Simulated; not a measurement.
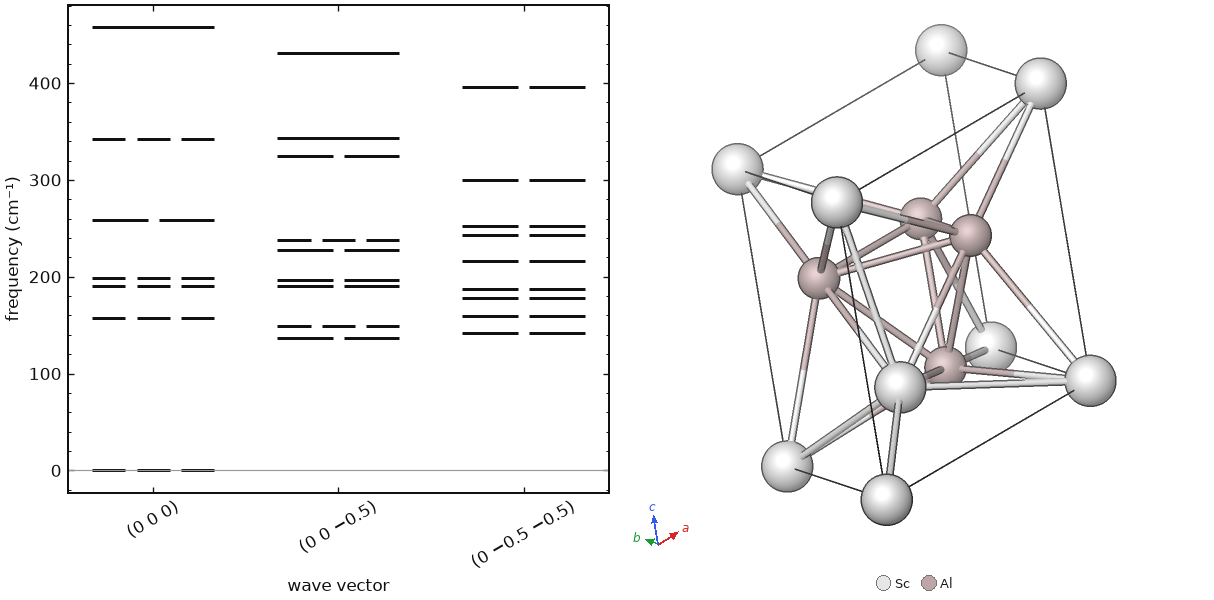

The plot gives the computed phonon frequencies at several wave vectors (in fractions of the reciprocal vectors of the given cell) for ScAl₂, space group Fd-3m (No. 227) (cell built by us, not taken from a database). Imaginary frequencies are drawn as negative. The cell is drawn beside the plot.

Starting cell:
```xyz
6
Lattice="0.0000 3.7948 3.7948 3.7948 0.0000 3.7948 3.7948 3.7948 0.0000" Properties=species:S:1:pos:R:3 pbc="T T T"
Sc    0.0000    0.0000    0.0000
Sc    1.8974    1.8974    1.8974
Al    4.7435    4.7435    4.7435
Al    4.7435    2.8461    2.8461
Al    2.8461    2.8461    4.7435
Al    2.8461    4.7435    2.8461
```

Computed with an electronic-structure code: harmonic phonon frequencies at the irreducible points of a q mesh with atoms at rest in the given cell, q in fractions of the reciprocal cell vectors, no long-range term at q = 0, imaginary frequencies are negative, the first points where there are many; plane waves with PAW datasets. Level: PBE, no spin polarisation.

- wave cutoff: 420 eV
- k mesh: 8×8×8
- occupations: Fermi–Dirac
- smearing width: 0.15 eV
- pressure: 0 GPa
- phonon method: linear response
- q mesh: 2×2×2

Is the structure dynamically stable by these modes?

Answer. No frequency is imaginary, so the structure is stable to these displacements at the wave vectors computed.

What is the highest frequency?

Answer. The highest mode among the wave vectors computed lies at 457.9 cm⁻¹, at (0 0 0).

Caveats: metal sensitive to the k mesh.

The computed values:

| at | frequency (cm⁻¹) |
| --- | --- |
| (0 0 0) | 0.0 |
| (0 0 0) | 0.0 |
| (0 0 0) | 0.0 |
| (0 0 0) | 157.8 |
| (0 0 0) | 157.8 |
| (0 0 0) | 157.8 |
| (0 0 0) | 190.2 |
| (0 0 0) | 190.2 |
| (0 0 0) | 190.2 |
| (0 0 0) | 198.2 |
| (0 0 0) | 198.2 |
| (0 0 0) | 198.2 |
| (0 0 0) | 258.4 |
| (0 0 0) | 258.4 |
| (0 0 0) | 342.0 |
| (0 0 0) | 342.0 |
| (0 0 0) | 342.0 |
| (0 0 0) | 457.9 |
| (0 0 −0.5) | 136.6 |
| (0 0 −0.5) | 136.6 |
| (0 0 −0.5) | 149.3 |
| (0 0 −0.5) | 149.3 |
| (0 0 −0.5) | 153.5 |
| (0 0 −0.5) | 190.4 |
| (0 0 −0.5) | 195.0 |
| (0 0 −0.5) | 197.1 |
| (0 0 −0.5) | 197.1 |
| (0 0 −0.5) | 228.0 |
| (0 0 −0.5) | 228.0 |
| (0 0 −0.5) | 238.2 |
| (0 0 −0.5) | 238.2 |
| (0 0 −0.5) | 240.3 |
| (0 0 −0.5) | 324.7 |
| (0 0 −0.5) | 324.7 |
| (0 0 −0.5) | 343.0 |
| (0 0 −0.5) | 430.5 |
| (0 −0.5 −0.5) | 141.9 |
| (0 −0.5 −0.5) | 141.9 |
| (0 −0.5 −0.5) | 159.2 |
| (0 −0.5 −0.5) | 159.2 |
| (0 −0.5 −0.5) | 178.0 |
| (0 −0.5 −0.5) | 178.0 |
| (0 −0.5 −0.5) | 186.9 |
| (0 −0.5 −0.5) | 186.9 |
| (0 −0.5 −0.5) | 215.9 |
| (0 −0.5 −0.5) | 215.9 |
| (0 −0.5 −0.5) | 243.5 |
| (0 −0.5 −0.5) | 243.5 |
| (0 −0.5 −0.5) | 252.4 |
| (0 −0.5 −0.5) | 252.4 |
| (0 −0.5 −0.5) | 299.5 |
| (0 −0.5 −0.5) | 299.5 |
| (0 −0.5 −0.5) | 395.4 |
| (0 −0.5 −0.5) | 395.4 |

Run time: the PBE phonon run behind this took 3.7 min (wall time) on one thread of Intel Xeon 6975P-C (Granite Rapids), with a peak memory of 1.5 GiB. Launch command: `dft run input.yaml --threads 1 --pin off --max-ram 2560MiB --backend cpu --events-out ev --progress --plain --runs-dir out`. The host was shared, so the time is rough. The program was a development build.
